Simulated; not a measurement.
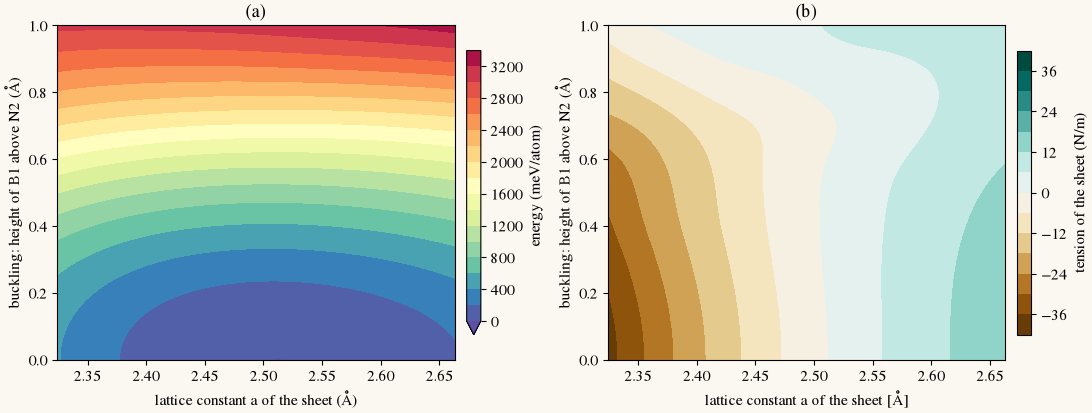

A two-dimensional sheet of BN of the honeycomb type (2 atoms in the cell). 
- The lattice constant and the buckling of a sheet are varied, nothing relaxed.
- Coordinates scanned: (1) lattice constant a of the sheet (both vectors scaled alike); (2) buckling: height of B1 above N2.
- The scan uses an 8 × 8 grid.
- Points are written as (first, second).
- All energies are given in meV/atom relative to the lowest grid point.
- The calculation used DFT PBE, scalar-relativistic, plane waves, PAW. Settings: cutoff 420 eV, k-mesh 12×12×1, gaussian smearing 0.02 eV, no spin polarisation.

Panel (a) is the energy; panel (b) is the computed tension of the sheet, in N/m.

In the figure: filled contours. Between grid points the surface is interpolated.

Q: How does the tension of the sheet vary over the map, and what is it at the lowest grid point?

A: It runs from −38.4 N/m at (2.324 Å, 0.000 Å) to 16.0 N/m at (2.663 Å, 0.000 Å). At the lowest grid point, (2.517 Å, 0.000 Å), it is 0.7 N/m. That point lies on the edge of the scan.

```tsv
second ↓, first →	2.324	2.372	2.421	2.469	2.517	2.566	2.614	2.663
1.000	−3.2	0.5	2.3	5.1	6.2	7.5	9.1	10.7
0.857	−11.4	−6.0	−1.8	0.5	3.3	4.8	6.6	8.7
0.714	−19.4	−14.1	−8.0	−4.3	−0.1	3.5	6.9	9.7
0.571	−27.1	−18.5	−10.9	−4.5	0.8	5.4	9.1	12.2
0.429	−30.5	−20.4	−11.8	−4.6	1.4	6.5	10.6	14.0
0.286	−34.2	−23.0	−13.3	−5.4	1.2	6.9	11.4	15.2
0.143	−37.2	−25.1	−14.8	−6.2	0.9	6.9	11.7	15.8
0.000	−38.4	−26.0	−15.3	−6.6	0.7	6.9	11.8	16.0
```

Time and hardware: the run behind this (2 atoms in its input) needed 1.8 min of wall time on one thread of AMD EPYC 9R45 (Zen 5). Launch command: `dft run input.yaml --threads 1 --pin off --max-ram 3072MiB --backend cpu --events-out ev --progress --plain --runs-dir out`. The host was shared, and the program was a development build.
